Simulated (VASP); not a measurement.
**Run report: CuO, optical-spectrum calculation (part 3 of 3)**

CuO (F-43m, 2 atoms in the cell); Kohn-Sham DFT of a periodic cell, PBE, VASP PAW PBE potentials, recommended, no spin polarisation (VASP 6.6.1); cutoff 520 eV, 10×10×10 k-mesh, Gaussian smearing of 0.02 eV. The structure was built on a prototype by a generator; it need not be a known phase.

Geometry of the input (Å; fractional positions):
```
0.0000  2.3273  2.3273
2.3273  0.0000  2.3273
2.3273  2.3273  0.0000
Cu 0.0000  0.0000  0.0000
O  0.2500  0.2500  0.2500
```

Parts of OUTCAR, continued:
```
  frequency dependent IMAGINARY DIELECTRIC FUNCTION (independent particle, no local field effects) current-current
     E(ev)      X         Y         Z        XY        YZ        ZX
  --------------------------------------------------------------------------------------------------------------
     0.00000   243.01950   243.01950   243.01950    -0.00000     0.00000    -0.00000
     1.22541     0.17794     0.17794     0.17794    -0.00000    -0.00000    -0.00000
     2.45081     1.11681     1.11681     1.11681     0.00000     0.00000     0.00000
     3.67622     0.01804     0.01804     0.01804     0.00000    -0.00000     0.00000
     4.90162     2.40223     2.40223     2.40223     0.00000    -0.00000     0.00000
     6.12703     1.99410     1.99410     1.99410    -0.00000    -0.00000     0.00000
     7.35243     4.93313     4.93313     4.93313     0.00000     0.00000     0.00000
     8.57784     1.10646     1.10646     1.10646     0.00000     0.00000    -0.00000
     9.80324     4.75922     4.75922     4.75922     0.00000     0.00000    -0.00000
    11.02865     2.11663     2.11663     2.11663     0.00000     0.00000     0.00000
    12.25405     3.79052     3.79052     3.79052     0.00000     0.00000    -0.00000
    13.47946     1.74012     1.74012     1.74012    -0.00000    -0.00000     0.00000
    14.70486     1.95535     1.95535     1.95535    -0.00000     0.00000     0.00000
    15.93027     1.87344     1.87344     1.87344    -0.00000     0.00000     0.00000
    17.15567     0.67518     0.67518     0.67518     0.00000    -0.00000     0.00000
    18.38108     0.87108     0.87108     0.87108     0.00000     0.00000     0.00000
    19.60648     0.07365     0.07365     0.07365     0.00000    -0.00000     0.00000
    20.83189     0.41493     0.41493     0.41493    -0.00000    -0.00000     0.00000
    22.05729     0.68134     0.68134     0.68134    -0.00000     0.00000    -0.00000
    23.28270     0.30510     0.30510     0.30510    -0.00000     0.00000    -0.00000
    24.50810     0.46502     0.46502     0.46502    -0.00000     0.00000    -0.00000
    25.73351     0.38283     0.38283     0.38283     0.00000     0.00000    -0.00000
    26.95891     0.46866     0.46866     0.46866    -0.00000    -0.00000    -0.00000
    28.18432     0.67876     0.67876     0.67876     0.00000    -0.00000     0.00000
    29.40972     1.01599     1.01599     1.01599     0.00000     0.00000    -0.00000
    30.63513     0.79259     0.79259     0.79259     0.00000     0.00000    -0.00000
    31.86053     0.39870     0.39870     0.39870     0.00000     0.00000     0.00000
    33.08594     0.28694     0.28694     0.28694     0.00000    -0.00000     0.00000
    34.31134     0.34629     0.34629     0.34629    -0.00000     0.00000     0.00000
    35.53675     0.14896     0.14896     0.14896     0.00000    -0.00000     0.00000
    36.76215     0.19781     0.19781     0.19781     0.00000    -0.00000    -0.00000
    37.98756     0.28853     0.28853     0.28853     0.00000     0.00000     0.00000
    39.21296     0.27120     0.27120     0.27120     0.00000    -0.00000     0.00000
    40.43837     0.28444     0.28444     0.28444    -0.00000     0.00000     0.00000
    41.66377     0.34838     0.34838     0.34838     0.00000     0.00000    -0.00000
    42.88918     0.18086     0.18086     0.18086     0.00000    -0.00000    -0.00000
    44.11458     0.26258     0.26258     0.26258     0.00000     0.00000     0.00000
    45.33999     0.22463     0.22463     0.22463    -0.00000    -0.00000     0.00000
    46.56539     0.19739     0.19739     0.19739    -0.00000     0.00000    -0.00000
    47.79080     0.17661     0.17661     0.17661     0.00000     0.00000     0.00000
    49.01620     0.18612     0.18612     0.18612    -0.00000     0.00000    -0.00000
    50.24161     0.20377     0.20377     0.20377     0.00000     0.00000     0.00000
    51.46701     0.18010     0.18010     0.18010    -0.00000    -0.00000    -0.00000
    52.69242     0.29399     0.29399     0.29399    -0.00000     0.00000     0.00000
    53.91783     0.19282     0.19282     0.19282     0.00000    -0.00000     0.00000
    55.14323     0.23673     0.23673     0.23673    -0.00000     0.00000    -0.00000
    56.36864     0.11181     0.11181     0.11181     0.00000     0.00000     0.00000
    57.59404     0.16717     0.16717     0.16717     0.00000     0.00000     0.00000
    58.81945     0.12996     0.12996     0.12996     0.00000     0.00000     0.00000
    60.04485     0.09220     0.09220     0.09220     0.00000     0.00000     0.00000
    61.27026     0.11622     0.11622     0.11622    -0.00000     0.00000    -0.00000
    62.49566     0.07292     0.07292     0.07292    -0.00000    -0.00000    -0.00000
    63.72107     0.15834     0.15834     0.15834     0.00000     0.00000     0.00000
    64.94647     0.06619     0.06619     0.06619     0.00000     0.00000     0.00000
    66.17188     0.12049     0.12049     0.12049    -0.00000     0.00000    -0.00000
    67.39728     0.09045     0.09045     0.09045    -0.00000    -0.00000     0.00000
    68.62269     0.08763     0.08763     0.08763    -0.00000     0.00000    -0.00000
    69.84809     0.13311     0.13311     0.13311     0.00000    -0.00000    -0.00000
    71.07350     0.11370     0.11370     0.11370     0.00000     0.00000     0.00000
    72.29890     0.12087     0.12087     0.12087     0.00000     0.00000    -0.00000
    73.52431     0.08958     0.08958     0.08958    -0.00000     0.00000     0.00000
    74.74971     0.07882     0.07882     0.07882     0.00000    -0.00000    -0.00000
    75.97512     0.06933     0.06933     0.06933    -0.00000     0.00000    -0.00000
    77.20052     0.11034     0.11034     0.11034     0.00000     0.00000     0.00000
    78.42593     0.09099     0.09099     0.09099    -0.00000    -0.00000     0.00000
    79.65133     0.11561     0.11561     0.11561    -0.00000     0.00000    -0.00000
    80.87674     0.07847     0.07847     0.07847     0.00000     0.00000     0.00000
    82.10214     0.09916     0.09916     0.09916    -0.00000     0.00000     0.00000
    83.32755     0.03962     0.03962     0.03962     0.00000     0.00000     0.00000
    84.55295     0.03155     0.03155     0.03155     0.00000     0.00000    -0.00000
    85.77836     0.02359     0.02359     0.02359     0.00000     0.00000     0.00000
    87.00376     0.00633     0.00633     0.00633     0.00000     0.00000    -0.00000
    88.22917     0.00794     0.00794     0.00794     0.00000    -0.00000     0.00000
    89.45457     0.00234     0.00234     0.00234     0.00000    -0.00000     0.00000
    90.67998     0.00288     0.00288     0.00288     0.00000     0.00000     0.00000
    91.90538     0.00293     0.00293     0.00293     0.00000    -0.00000    -0.00000
    93.13079     0.00147     0.00147     0.00147     0.00000     0.00000     0.00000
    94.35619     0.00596     0.00596     0.00596     0.00000    -0.00000     0.00000
    95.58160     0.00247     0.00247     0.00247     0.00000     0.00000     0.00000
    96.80700     0.00434     0.00434     0.00434     0.00000    -0.00000     0.00000
    98.03241     0.00370     0.00370     0.00370     0.00000     0.00000     0.00000
    99.25781     0.00417     0.00417     0.00417     0.00000     0.00000     0.00000
   100.48322     0.00000     0.00000     0.00000    -0.00000     0.00000    -0.00000
   101.70862     0.00000     0.00000     0.00000     0.00000     0.00000     0.00000
   102.93403     0.00000     0.00000     0.00000     0.00000     0.00000     0.00000
   104.15944     0.00000     0.00000     0.00000     0.00000     0.00000     0.00000
   105.38484     0.00000     0.00000     0.00000     0.00000     0.00000     0.00000
   106.61025     0.00000     0.00000     0.00000     0.00000     0.00000     0.00000
   107.83565     0.00000     0.00000     0.00000     0.00000     0.00000     0.00000
   109.06106     0.00000     0.00000     0.00000     0.00000     0.00000     0.00000
   110.28646     0.00000     0.00000     0.00000     0.00000     0.00000     0.00000
   111.51187     0.00000     0.00000     0.00000     0.00000     0.00000     0.00000
   112.73727     0.00000     0.00000     0.00000     0.00000     0.00000     0.00000
   113.96268     0.00000     0.00000     0.00000     0.00000     0.00000     0.00000
   115.18808     0.00000     0.00000     0.00000     0.00000     0.00000     0.00000
   116.41349     0.00000     0.00000     0.00000     0.00000     0.00000     0.00000
   117.63889     0.00000     0.00000     0.00000     0.00000     0.00000     0.00000
   118.86430     0.00000     0.00000     0.00000     0.00000     0.00000     0.00000
   120.08970     0.00000     0.00000     0.00000     0.00000     0.00000     0.00000
   121.31511     0.00000     0.00000     0.00000     0.00000     0.00000     0.00000

  frequency dependent      REAL DIELECTRIC FUNCTION (independent particle, no local field effects) current-current
     E(ev)        X           Y           Z          XY          YZ          ZX
  --------------------------------------------------------------------------------------------------------------
     0.00000   -37.01628   -37.01628   -37.01628     0.00000     0.00000     0.00000
     1.22541    -0.27593    -0.27593    -0.27593    -0.00000    -0.00000     0.00000
     2.45081     0.14051     0.14051     0.14051    -0.00000     0.00000     0.00000
     3.67622     3.65951     3.65951     3.65951     0.00000    -0.00000     0.00000
     4.90162     2.60004     2.60004     2.60004    -0.00000    -0.00000     0.00000
     6.12703     3.55703     3.55703     3.55703     0.00000     0.00000     0.00000
     7.35243     3.01996     3.01996     3.01996     0.00000     0.00000     0.00000
     8.57784     3.51793     3.51793     3.51793     0.00000    -0.00000     0.00000
     9.80324     2.28481     2.28481     2.28481     0.00000     0.00000     0.00000
    11.02865     1.13007     1.13007     1.13007    -0.00000     0.00000    -0.00000
    12.25405     0.53249     0.53249     0.53249     0.00000    -0.00000    -0.00000
    13.47946     1.05871     1.05871     1.05871    -0.00000    -0.00000    -0.00000
    14.70486     0.36031     0.36031     0.36031    -0.00000     0.00000     0.00000
    15.93027    -0.50400    -0.50400    -0.50400    -0.00000     0.00000    -0.00000
    17.15567     0.22294     0.22294     0.22294     0.00000     0.00000     0.00000
    18.38108    -0.00205    -0.00205    -0.00205    -0.00000    -0.00000    -0.00000
    19.60648     0.43551     0.43551     0.43551     0.00000     0.00000     0.00000
    20.83189     0.75541     0.75541     0.75541    -0.00000     0.00000     0.00000
    22.05729     0.73969     0.73969     0.73969     0.00000     0.00000    -0.00000
    23.28270     0.76686     0.76686     0.76686     0.00000    -0.00000    -0.00000
    24.50810     0.90498     0.90498     0.90498    -0.00000     0.00000    -0.00000
    25.73351     1.06878     1.06878     1.06878    -0.00000     0.00000     0.00000
    26.95891     0.96469     0.96469     0.96469    -0.00000     0.00000     0.00000
    28.18432     0.65720     0.65720     0.65720     0.00000     0.00000    -0.00000
    29.40972     0.81428     0.81428     0.81428     0.00000    -0.00000    -0.00000
    30.63513     0.47042     0.47042     0.47042    -0.00000    -0.00000    -0.00000
    31.86053     0.42477     0.42477     0.42477     0.00000     0.00000    -0.00000
    33.08594     0.66199     0.66199     0.66199     0.00000     0.00000     0.00000
    34.31134     0.70050     0.70050     0.70050     0.00000    -0.00000    -0.00000
    35.53675     0.71862     0.71862     0.71862    -0.00000    -0.00000    -0.00000
    36.76215     0.76645     0.76645     0.76645    -0.00000    -0.00000    -0.00000
    37.98756     0.82648     0.82648     0.82648    -0.00000    -0.00000    -0.00000
    39.21296     0.83087     0.83087     0.83087     0.00000     0.00000     0.00000
    40.43837     0.76207     0.76207     0.76207     0.00000     0.00000    -0.00000
    41.66377     0.78673     0.78673     0.78673     0.00000     0.00000     0.00000
    42.88918     0.79109     0.79109     0.79109    -0.00000    -0.00000    -0.00000
    44.11458     0.82627     0.82627     0.82627     0.00000    -0.00000     0.00000
    45.33999     0.79599     0.79599     0.79599     0.00000     0.00000     0.00000
    46.56539     0.81604     0.81604     0.81604     0.00000     0.00000     0.00000
    47.79080     0.78602     0.78602     0.78602    -0.00000     0.00000     0.00000
    49.01620     0.84676     0.84676     0.84676    -0.00000    -0.00000     0.00000
    50.24161     0.81971     0.81971     0.81971    -0.00000     0.00000    -0.00000
    51.46701     0.82649     0.82649     0.82649     0.00000    -0.00000    -0.00000
    52.69242     0.80674     0.80674     0.80674     0.00000     0.00000    -0.00000
    53.91783     0.80459     0.80459     0.80459     0.00000     0.00000     0.00000
    55.14323     0.82811     0.82811     0.82811    -0.00000    -0.00000    -0.00000
    56.36864     0.79050     0.79050     0.79050     0.00000     0.00000    -0.00000
    57.59404     0.78240     0.78240     0.78240    -0.00000    -0.00000    -0.00000
    58.81945     0.80784     0.80784     0.80784    -0.00000    -0.00000    -0.00000
    60.04485     0.82708     0.82708     0.82708    -0.00000    -0.00000    -0.00000
    61.27026     0.84211     0.84211     0.84211    -0.00000    -0.00000    -0.00000
    62.49566     0.84364     0.84364     0.84364     0.00000     0.00000    -0.00000
    63.72107     0.83023     0.83023     0.83023    -0.00000     0.00000     0.00000
    64.94647     0.83672     0.83672     0.83672    -0.00000    -0.00000     0.00000
    66.17188     0.86269     0.86269     0.86269    -0.00000     0.00000     0.00000
    67.39728     0.86787     0.86787     0.86787    -0.00000     0.00000     0.00000
    68.62269     0.86882     0.86882     0.86882    -0.00000    -0.00000     0.00000
    69.84809     0.85445     0.85445     0.85445     0.00000     0.00000    -0.00000
    71.07350     0.87285     0.87285     0.87285     0.00000     0.00000     0.00000
    72.29890     0.87331     0.87331     0.87331     0.00000    -0.00000     0.00000
    73.52431     0.87228     0.87228     0.87228    -0.00000     0.00000    -0.00000
    74.74971     0.85923     0.85923     0.85923    -0.00000    -0.00000    -0.00000
    75.97512     0.87748     0.87748     0.87748    -0.00000     0.00000     0.00000
    77.20052     0.87818     0.87818     0.87818     0.00000     0.00000    -0.00000
    78.42593     0.84999     0.84999     0.84999     0.00000    -0.00000    -0.00000
    79.65133     0.84904     0.84904     0.84904     0.00000     0.00000    -0.00000
    80.87674     0.84368     0.84368     0.84368     0.00000    -0.00000    -0.00000
    82.10214     0.80635     0.80635     0.80635     0.00000     0.00000    -0.00000
    83.32755     0.81112     0.81112     0.81112     0.00000     0.00000    -0.00000
    84.55295     0.82803     0.82803     0.82803    -0.00000    -0.00000     0.00000
    85.77836     0.83348     0.83348     0.83348    -0.00000    -0.00000    -0.00000
    87.00376     0.85172     0.85172     0.85172     0.00000    -0.00000    -0.00000
    88.22917     0.86661     0.86661     0.86661     0.00000     0.00000    -0.00000
    89.45457     0.87537     0.87537     0.87537     0.00000     0.00000    -0.00000
    90.67998     0.88297     0.88297     0.88297    -0.00000     0.00000    -0.00000
    91.90538     0.88872     0.88872     0.88872    -0.00000     0.00000    -0.00000
    93.13079     0.89627     0.89627     0.89627    -0.00000     0.00000    -0.00000
    94.35619     0.89896     0.89896     0.89896     0.00000     0.00000    -0.00000
    95.58160     0.90357     0.90357     0.90357     0.00000     0.00000    -0.00000
    96.80700     0.90676     0.90676     0.90676     0.00000     0.00000    -0.00000
    98.03241     0.90957     0.90957     0.90957     0.00000     0.00000    -0.00000
    99.25781     0.91198     0.91198     0.91198     0.00000     0.00000    -0.00000
   100.48322     0.91501     0.91501     0.91501     0.00000     0.00000    -0.00000
   101.70862     0.91924     0.91924     0.91924     0.00000     0.00000    -0.00000
   102.93403     0.92240     0.92240     0.92240     0.00000     0.00000    -0.00000
   104.15944     0.92520     0.92520     0.92520     0.00000     0.00000    -0.00000
   105.38484     0.92775     0.92775     0.92775     0.00000     0.00000    -0.00000
   106.61025     0.93011     0.93011     0.93011     0.00000     0.00000    -0.00000
   107.83565     0.93232     0.93232     0.93232     0.00000     0.00000    -0.00000
   109.06106     0.93439     0.93439     0.93439     0.00000     0.00000    -0.00000
   110.28646     0.93634     0.93634     0.93634     0.00000     0.00000    -0.00000
   111.51187     0.93819     0.93819     0.93819     0.00000     0.00000    -0.00000
   112.73727     0.93993     0.93993     0.93993     0.00000     0.00000    -0.00000
   113.96268     0.94160     0.94160     0.94160     0.00000     0.00000    -0.00000
   115.18808     0.94318     0.94318     0.94318     0.00000     0.00000    -0.00000
   116.41349     0.94468     0.94468     0.94468     0.00000     0.00000    -0.00000
   117.63889     0.94612     0.94612     0.94612     0.00000     0.00000    -0.00000
   118.86430     0.94749     0.94749     0.94749     0.00000     0.00000    -0.00000
   120.08970     0.94881     0.94881     0.94881     0.00000     0.00000    -0.00000
   121.31511     0.95006     0.95006     0.95006     0.00000     0.00000    -0.00000
```

CONTCAR:
```
CuO
   1.00000000000000
     0.0000000000000000    2.3272527300000001    2.3272527300000001
     2.3272527300000001    0.0000000000000000    2.3272527300000001
     2.3272527300000001    2.3272527300000001    0.0000000000000000
  Cu              O
     1     1
Direct
     0.0000000000000000    0.0000000000000000    0.0000000000000000
     0.2500000000000000    0.2500000000000000    0.2500000000000000

  0.00000000E+00  0.00000000E+00  0.00000000E+00
  0.00000000E+00  0.00000000E+00  0.00000000E+00
```

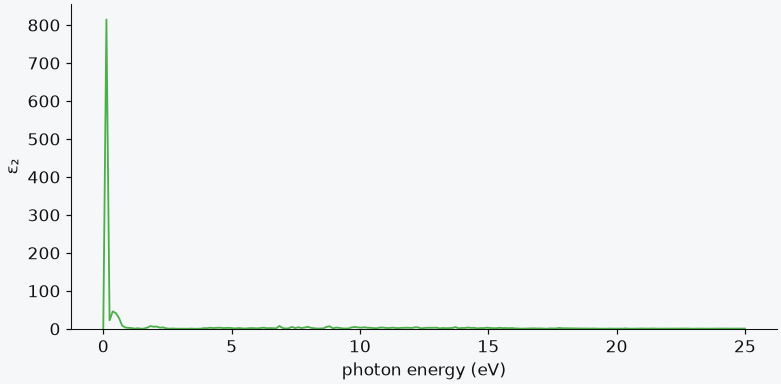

Imaginary part of the dielectric function (first component that the program prints). The highest peak, 814.5, lies at 0.12 eV.

Summary:

| quantity | value |
| --- | --- |
| outcome | converged |
| space group (tolerance 0.01 Å) | F-43m (216) |
| electrons treated | 17 |
| free energy | −9.4961 eV |
| Fermi energy of the self-consistent step | 3.048 eV |
| gap on the k-point mesh | none (metallic) |
| pressure | −9.24 GPa |
| largest force (length of the vector) | under 0.001 eV/Å |
| wall time | 50 s |
| peak memory | 0.19 GiB |

The run has no spin polarisation, so a magnetic state may lie lower. The cell is under a tension of 9.2 GPa at this level, so it is not at its volume of zero pressure.

Hardware used: one MPI rank of Intel Xeon Platinum 8259CL (Skylake/Cascade Lake). The host was shared with other jobs.
